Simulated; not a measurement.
MoN$_{2}$

Input

```
crystal:
  lattice:
    - [3.0133666534, 0.0, 0.0]
    - [-1.5066833267, 2.6096520728, 0.0]
    - [0.0, 0.0, 7.1636419587]
  atoms:
    - { symbol: Mo, position: [0.3333333333, 0.6666666667, 0.25] }
    - { symbol: Mo, position: [0.6666666667, 0.3333333333, 0.75] }
    - { symbol: "N", position: [0.3333333333, 0.6666666667, 0.6042362125] }
    - { symbol: "N", position: [0.6666666667, 0.3333333333, 0.1042362125] }
    - { symbol: "N", position: [0.3333333333, 0.6666666667, 0.8957637875] }
    - { symbol: "N", position: [0.6666666667, 0.3333333333, 0.3957637875] }
basis:
  ecutwfc: 500
kpoints:
  mp_grid: { grid: [15, 15, 6] }
hamiltonian:
  xc: r2scan
scf:
  occupations: { method: fermi_dirac, width: 0.1 }
output:
  forces: true
  stress: true
  eigenvalues: true
  write_density: true
  write_potential: true
  elf: true
  volumetric_format: npy
relax:
  adjacent_minimum: "off"
  f_tol: 0.002
  max_steps: 60
  cell: { stress_tol: 0.02, p_target: 20.4 }
```

Launched as:

```sh
dft run input.yaml --threads 2 --pin off --max-ram 5120MiB --backend cpu --events-out ev --progress --plain --runs-dir out
```

Below, planes, directions and counts refer to the conventional cell (a = 3.02 Å, b = 3.02 Å, c = 7.10 Å, α = 90.00°, β = 90.00°, γ = 120.00°).

The fields are those of the relaxed geometry.

Space group P6₃/mmc; a generated structure, not necessarily the stable one; computed pressure about 20 GPa in this cell; computed without spin polarisation.

Level of theory: DFT r2SCAN, scalar-relativistic, plane waves, PAW.

**What can the converged valence pseudo-density and electron localisation function tell about the bonding?**

Mo–N (2.03 Å): ρ is about 0.9 e/Å³ halfway; the ELF peaks at about 0.80 in the valence shell of N, 0.6 Å from its nucleus, and drops to about 0.30 between the two atoms.

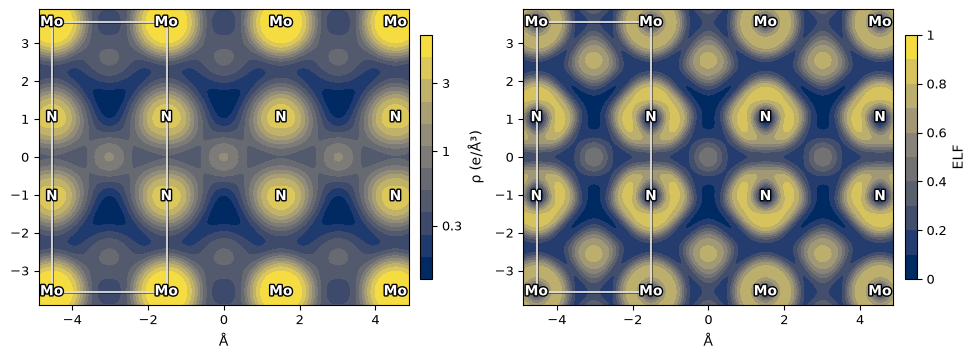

Computed valence pseudo-density and electron localisation function on the (100) plane of the conventional cell, in this order. Atoms just off the plane (Mo, 0.9 Å away and N, 0.9 Å away) can leave unmarked features too.

In a PAW calculation such maps are meaningful between the atoms, not at the nuclei.

Cost: the r2SCAN cell relaxation behind this (6 atoms in its input) took 82 s (wall time) on 2 threads of Arm Neoverse V1, with a peak memory of 0.6 GiB. The host was shared, so the time is rough. The program was a development build.
